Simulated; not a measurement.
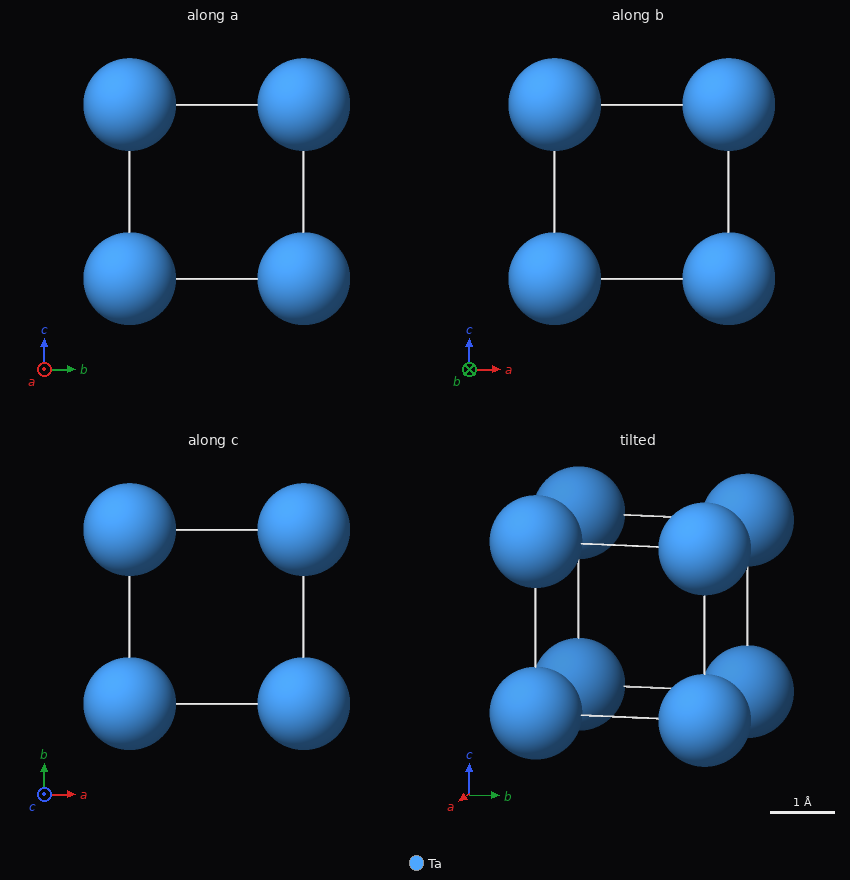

The crystal in a spheres-only representation, seen along the a axis, along the b axis, along the c axis and slightly off an axis. The conventional unit cell is drawn as a box.

Lattice parameters: a = 2.7417 Å, b = 2.7417 Å, c = 2.7417 Å, α = 90.000°, β = 90.000°, γ = 90.000°.

**Reconstruct the structure as a CIF with its space group and independent sites.**

```cif
data_structure
_symmetry_space_group_name_H-M 'P m -3 m'
_symmetry_Int_Tables_number 221
_cell_length_a 2.7417
_cell_length_b 2.7417
_cell_length_c 2.7417
_cell_angle_alpha 90.000
_cell_angle_beta 90.000
_cell_angle_gamma 90.000
_cell_volume 20.61
loop_
_atom_site_label
_atom_site_type_symbol
_atom_site_symmetry_multiplicity
_atom_site_Wyckoff_symbol
_atom_site_fract_x
_atom_site_fract_y
_atom_site_fract_z
_atom_site_occupancy
Ta1 Ta 1 a 0.0000 0.0000 0.0000 1
```

Origin of the cell: a structure type filled with this element by a generator (whether the element takes this form wasn't checked). A relaxation with the program, DFT, PBE, PAW with the program's default frozen-core files, scalar-relativistic gave the geometry drawn.

Time and hardware: the run behind this took 5.8 s of wall time on one thread (processor not recorded). The program was a development build.
